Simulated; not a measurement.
# MgCl$_{2}$: band-structure calculation (part 2 of 2)

The same run, continued: MgCl$_{2}$ (3 atoms in the cell); DFT, HSE06, plane waves, PAW, no spin polarisation; cutoff 420 eV, 6×6×4 k-mesh, fixed occupations. The structure was built on a prototype by a generator. The geometry comes from this level: r2scan-rvv10 (a point of a series of strains). It belongs to a series of runs on one base structure; here: hydrostatic strain -2.5%.

Geometry of the input (Å; fractional positions):
```
3.5317  0.0000  0.0000
-1.7659  3.0586  0.0000
0.0000  0.0000  5.6834
Mg 0.0000  0.0000  0.0000
Cl 0.3333  0.6667  0.2444
Cl 0.6667  0.3333  0.7556
```

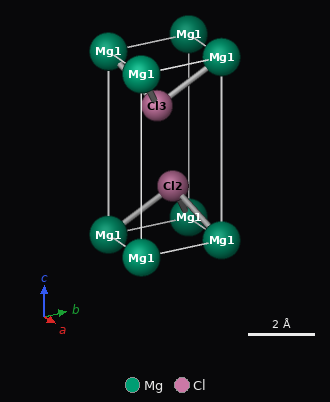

**Figure 1.** The input geometry (ball-and-stick view of the cell of the calculation, seen slightly off an axis; atoms are numbered from 1 in the order of the input).

Output, continued
```
SCF iter   1: F=—  HF=-4090.144497 eV  |F-HF|=—  |Δ(HF+E_count)|=         —  Δρ=3.81e-3  dr2=5.15e-3  ethr=1.00e-6  ⟨swp⟩=7.8  Hψ=2014  notcnv=0
preconditioner: auto → none  [insulator: Δε(μ)=7.199 eV  Ē_g=15.165 eV  n_scr=22 (ndim 8)  ℏωp=19.0 eV  f_vac=0.032]
SCF iter   2: F=—  HF=-4090.142462 eV  |F-HF|=—  |Δ(HF+E_count)|=   2.03e-3  Δρ=1.59e-3  dr2=1.02e-3  ethr=1.00e-6  ⟨swp⟩=4.0  Hψ=1389  notcnv=0
SCF iter   3: F=—  HF=-4090.145213 eV  |F-HF|=—  |Δ(HF+E_count)|=   2.75e-3  Δρ=6.13e-4  dr2=2.45e-4  ethr=1.00e-6  ⟨swp⟩=4.0  Hψ=1298  notcnv=0
SCF iter   4: F=—  HF=-4090.145151 eV  |F-HF|=—  |Δ(HF+E_count)|=   6.17e-5  Δρ=9.31e-5  dr2=5.99e-6  ethr=9.86e-7  ⟨swp⟩=3.0  Hψ=1023  notcnv=0
SCF iter   5: F=—  HF=-4090.145176 eV  |F-HF|=—  |Δ(HF+E_count)|=   2.47e-5  Δρ=6.09e-5  dr2=3.16e-6  ethr=1.56e-8  ⟨swp⟩=4.2  Hψ=1252  notcnv=0
SCF iter   6: F=-4090.145175 eV  HF=-4090.145175 eV  |F-HF|=1.20e-7  |Δ(HF+E_count)|=   4.92e-7  Δρ=8.43e-6  dr2=9.21e-8  ethr=1.29e-8  ⟨swp⟩=3.3  Hψ=1043  notcnv=0
SCF 2 converged in 6 iterations: F = -4090.145175 eV  dr2 = 9.21e-8
  Residual-converged pass: ⟨swp⟩=3.6  Hψ=1022  notcnv=0  max |occ|·‖R‖ = 6.6e-6 eV (tolerance 6.7e-6 eV)  dr2=9.29e-8  dr2_onsite=1.92e-9  max |Δocc| = 0.0e0
hybrid outer 1: dexx = +3.176e-3 eV, tail = 2.48e-5 eV
Exchange kernel: α = 0.2500, screened, ω = 0.2079 Å⁻¹, Wigner–Seitz truncation, v(0) = 1046.0282 eV·Å³, q-mesh 6×6×4, nearest image of the exchange supercell L = 21.19 Å, pair-density grid 15×15×24, without the augmentation charges, whose exchange is taken in its separable form by FFT convolution over the k-point mesh (sized by the pseudopotential files, 24×24×40 at the most), smooth part of the exact exchange by density-matrix convolution
Frozen-core exchange: fock
SCF iter   1: F=—  HF=-4090.145124 eV  |F-HF|=—  |Δ(HF+E_count)|=         —  Δρ=2.72e-5  dr2=4.35e-7  ethr=5.17e-7  ⟨swp⟩=2.2  Hψ=868  notcnv=0
preconditioner: auto → none  [insulator: Δε(μ)=7.231 eV  Ē_g=15.175 eV  n_scr=22 (ndim 8)  ℏωp=19.0 eV  f_vac=0.035]
SCF iter   2: F=—  HF=-4090.145124 eV  |F-HF|=—  |Δ(HF+E_count)|=   1.36e-7  Δρ=1.05e-5  dr2=3.07e-8  ethr=1.73e-9  ⟨swp⟩=3.8  Hψ=1276  notcnv=0
SCF iter   3: F=—  HF=-4090.145124 eV  |F-HF|=—  |Δ(HF+E_count)|=   1.05e-7  Δρ=2.47e-6  dr2=4.87e-9  ethr=7.80e-11  ⟨swp⟩=4.6  Hψ=1385  notcnv=0  defer=3
SCF iter   4: F=-4090.145124 eV  HF=-4090.145124 eV  |F-HF|=6.29e-10  |Δ(HF+E_count)|=   1.93e-9  Δρ=1.01e-6  dr2=8.16e-10  ethr=1.77e-11  ⟨swp⟩=3.5  Hψ=1165  notcnv=0
SCF 3 converged in 4 iterations: F = -4090.145124 eV  dr2 = 8.16e-10
  Residual-converged pass: ⟨swp⟩=2.8  Hψ=824  notcnv=0  max |occ|·‖R‖ = 5.2e-7 eV (tolerance 5.4e-7 eV)  dr2=8.19e-10  dr2_onsite=3.27e-11  max |Δocc| = 0.0e0
hybrid outer 2: dexx = +1.018e-7 eV, tail = 1.08e-8 eV, Δε = 2.12e-3 eV (about 8.15e-5 eV left of the loop's levels), ΔF = 3.06e-3 eV/Å (tail 5.51e-4)
NSCF: frozen V_eff on 6 k-points
hybrid SCF converged: 2 outer / 10 inner (+2 warm-up), last move |dexx| = 1.02e-7 eV, tail = 1.08e-8 eV
Stability not checked: this state was not tested for a lower state beside it, because the functional holds exact exchange (a hybrid, or Hartree-Fock), whose exchange loop this test does not read (fock_operator; see scf.lower_state_search)
Free energy (F): -4090.145124 eV
Frozen-core exchange: fock
Harris-Foulkes:  -4090.145124 eV  (|F-HF|=6.29e-10)
Internal energy: -4090.145124 eV  (E = F + TS)
E sigma→0 (E₀):  -4090.145124 eV
Fermi energy:    2.153845 eV
--- Per-component energies (eV) ---
  E_band       = -442.927101
  E_kinetic    = 401.881861
  E_local      = -2293.908085  (includes V_loc(G=0)·N_el)
  E_nonlocal   = 151.272622
  E_hartree    = 829.741502
  E_xc         = -197.339582
  E_vxc        = -226.982094  (∫ρ·V_xc dr)
  E_exx        = -82.436788  (= α·E_x^exact, valence–valence)
  E_paw        = -1578.111874  (= ΣΔE_a)
  E_vpaw       = 30.199269  (= ΣTr[D̂ρ^β])
  E_aug_tail   = 0.000180  (compensation charges beyond the density's cutoff)
  E_ewald      = -1320.987780
  E_core_change = -0.257181  (= ΣΔE_core)
  E_smearing   = -0.000000  (= −TS)
  E_closure    = 0.000000  (closes the sum)
  Σ components = -4090.145124   (vs F -4090.145124, Δ=-4.55e-13)
--- Forces (eV/Å), atoms counted from 1 ---
  atom   1  Mg    -0.00000000     0.00000000     0.00000000
  atom   2  Cl     0.00000000    -0.00000000    -0.09436243
  atom   3  Cl    -0.00000000     0.00000000     0.09436243
  max |Σ_I F_I| component: 2.78e-17 eV/Å
--- Stress (GPa, compression-positive) ---
        3.980389       0.000000      -0.000000
        0.000000       3.980389      -0.000000
       -0.000000      -0.000000       2.520843
  P = ⅓ Tr σ = 3.4939 GPa (34.939 kbar)
--- Band table (eV; the first three rows and the last of 24) ---
  k-point 0: bands = ["-75.9764", "-40.8772", "-40.8772", "-40.8758", "-13.3084", "-12.2744", "-1.7749", "1.3913", "1.3913", "1.9120", "1.9120", "2.1538", "9.3848", "10.6882", "14.2228", "14.2228"]
  k-point 1: bands = ["-75.9764", "-40.8772", "-40.8772", "-40.8758", "-13.2123", "-12.4052", "-1.3513", "1.4398", "1.4398", "1.4893", "1.8600", "1.8600", "9.9854", "10.7917", "14.0828", "14.0828"]
  k-point 2: bands = ["-75.9764", "-40.8772", "-40.8772", "-40.8758", "-13.0715", "-12.5800", "-0.6248", "0.5551", "1.5048", "1.5048", "1.7913", "1.7913", "10.6991", "10.8293", "14.0013", "14.0013"]
  k-point 23: bands = ["-75.9758", "-40.8842", "-40.8842", "-40.8739", "-12.1319", "-12.1319", "-1.0587", "-1.0505", "-1.0505", "-0.2533", "1.4997", "1.4997", "12.0512", "12.2548", "12.2548", "14.0769"]
```

File bands.tsv
```
# k_distance	band_0	band_1	band_2	band_3	band_4	band_5	band_6	band_7	band_8	band_9	band_10	band_11	band_12	band_13	band_14	band_15
# fermi_ev = 2.153845
# lock_threshold_ev = 1e-6
# [0, 0, 0] at k_distance = 0.000000
# [0.5, 0, 0] at k_distance = 1.027140
# [0.3333333333, 0.3333333333, 0] at k_distance = 1.620160
# [0, 0, 0.5] at k_distance = 2.928686
# [0.5, 0, 0.5] at k_distance = 3.955827
# [0.3333333333, 0.3333333333, 0.5] at k_distance = 4.548847
# levels_relative_to = fermi_ev
# free_energy_ev = -4090.145124
# largest_residual_norms_ev = 5.337e-5 1.330e-4 1.330e-4 1.648e-4 1.558e-4 1.551e-4 5.587e-4 5.920e-4 6.221e-4 8.169e-4 4.931e-4 5.973e-4 8.497e-4 7.766e-4 7.792e-4 1.152e-3
0.000000	-78.130258	-43.031087	-43.031087	-43.029603	-15.462246	-14.428258	-3.928716	-0.762496	-0.762496	-0.241807	-0.241807	0.000000	7.230945	8.534354	12.068958	12.068958
1.027140	-78.129706	-43.041063	-43.033515	-43.027946	-14.510635	-14.228552	-3.917070	-3.125332	-2.048462	-1.602783	-1.030924	-0.665289	8.238041	9.390802	9.447211	12.064699
1.620160	-78.129637	-43.038060	-43.038060	-43.027752	-14.290538	-14.290538	-3.512700	-2.689810	-2.689810	-1.976834	-1.410118	-1.410118	8.760859	11.219472	11.219472	11.548770
2.928686	-78.130260	-43.031086	-43.031086	-43.029609	-15.225381	-14.733809	-2.778687	-1.598783	-0.649052	-0.649052	-0.362516	-0.362516	8.545276	8.675497	11.847457	11.847457
3.955827	-78.129706	-43.041060	-43.033518	-43.027947	-14.421045	-14.314255	-4.049776	-3.676016	-1.379125	-1.143861	-0.942523	-0.931707	8.287123	8.893508	9.764484	11.028496
4.548847	-78.129638	-43.038057	-43.038057	-43.027751	-14.285778	-14.285778	-3.212564	-3.204361	-3.204361	-2.407179	-0.654184	-0.654184	9.897311	10.100969	10.100969	11.923071
```

File rho_z.tsv
```
# z_ang	rho[e/angstrom^3]
# format = dft-planar-average/11
# lattice	3.531745412	-0.000000000	0.000000000
# lattice	-1.765872706	3.058581246	0.000000000
# lattice	0.000000000	0.000000000	5.683402573
# sites	3
# site	12	0.000000000	0.000000000	0.000000000
# site	17	0.000000000	2.039054164	1.389194125
# site	17	1.765872706	1.019527082	4.294208448
0.000000	1.273640e0
0.142085	1.109304e0
0.284170	7.459615e-1
0.426255	4.338418e-1
0.568340	3.056812e-1
0.710425	3.211975e-1
0.852510	3.868173e-1
0.994595	4.425169e-1
1.136681	4.650998e-1
1.278766	4.597128e-1
1.420851	4.473398e-1
1.562936	4.382976e-1
1.705021	4.187151e-1
1.847106	3.682209e-1
1.989191	2.883653e-1
2.131276	2.039147e-1
2.273361	1.358648e-1
2.415446	8.869772e-2
2.557531	5.927583e-2
2.699616	4.354543e-2
2.841701	3.861801e-2
2.983786	4.354543e-2
3.125871	5.927583e-2
3.267956	8.869772e-2
3.410042	1.358648e-1
3.552127	2.039147e-1
3.694212	2.883653e-1
3.836297	3.682209e-1
3.978382	4.187151e-1
4.120467	4.382976e-1
4.262552	4.473398e-1
4.404637	4.597128e-1
4.546722	4.650998e-1
4.688807	4.425169e-1
4.830892	3.868173e-1
4.972977	3.211975e-1
5.115062	3.056812e-1
5.257147	4.338418e-1
5.399232	7.459615e-1
5.541318	1.109304e0
```

File v_z.tsv
```
# z_ang	v_es[eV]	v_tot[eV]
# format = dft-planar-average/11
# xc	hse06
# density_cutoff_ev	1680
# datasets	Mg=:simpson_from_first_knot:soft:fock:shift=0	Cl=:simpson_from_first_knot:soft:fock:shift=0
# lattice	3.531745412	-0.000000000	0.000000000
# lattice	-1.765872706	3.058581246	0.000000000
# lattice	0.000000000	0.000000000	5.683402573
# sites	3
# site	12	0.000000000	0.000000000	0.000000000
# site	17	0.000000000	2.039054164	1.389194125
# site	17	1.765872706	1.019527082	4.294208448
0.000000	-3.709052e0	-1.119329e1
0.142085	-3.155648e0	-1.067983e1
0.284170	-1.706939e0	-9.330420e0
0.426255	7.840594e-2	-7.689674e0
0.568340	1.372531e0	-6.543118e0
0.710425	1.497888e0	-6.620601e0
0.852510	6.822882e-1	-7.735579e0
0.994595	-3.548761e-1	-9.108338e0
1.136681	-1.144398e0	-1.018302e1
1.278766	-1.498012e0	-1.065211e1
1.420851	-1.282848e0	-1.037322e1
1.562936	-4.251937e-1	-9.265639e0
1.705021	1.039787e0	-7.379870e0
1.847106	3.007886e0	-4.867226e0
1.989191	5.247381e0	-1.994526e0
2.131276	7.328781e0	7.608156e-1
2.273361	8.773368e0	2.867093e0
2.415446	9.573705e0	4.297785e0
2.557531	1.003050e1	5.299606e0
2.699616	1.026328e1	5.874277e0
2.841701	1.033693e1	6.057109e0
2.983786	1.026328e1	5.874277e0
3.125871	1.003050e1	5.299606e0
3.267956	9.573705e0	4.297785e0
3.410042	8.773368e0	2.867093e0
3.552127	7.328781e0	7.608156e-1
3.694212	5.247381e0	-1.994526e0
3.836297	3.007886e0	-4.867226e0
3.978382	1.039787e0	-7.379870e0
4.120467	-4.251937e-1	-9.265639e0
4.262552	-1.282848e0	-1.037322e1
4.404637	-1.498012e0	-1.065211e1
4.546722	-1.144398e0	-1.018302e1
4.688807	-3.548761e-1	-9.108338e0
4.830892	6.822882e-1	-7.735579e0
4.972977	1.497888e0	-6.620601e0
5.115062	1.372531e0	-6.543118e0
5.257147	7.840594e-2	-7.689674e0
5.399232	-1.706939e0	-9.330420e0
5.541318	-3.155648e0	-1.067983e1
```

Summary

| quantity | value |
| --- | --- |
| outcome | converged |
| space group (tolerance 0.01 Å) | P-3m1 (164) |
| electrons treated | 24 |
| free energy | −4090.1451 eV |
| Fermi energy | 2.154 eV |
| gap on the k-point mesh | 7.23 eV |
| pressure | 3.49 GPa |
| largest force (length of the vector) | 0.094 eV/Å |
| hardware | 2 threads of an Arm (aarch64) CPU, shared host |
| wall time | 36 s (CPU time 68 s) |
| peak memory | 1.1 GiB |

Remarks

Warnings of the run: the exchange loop's threshold is looser than advised for the stress; the SCF threshold is looser than advised for the printed stress.
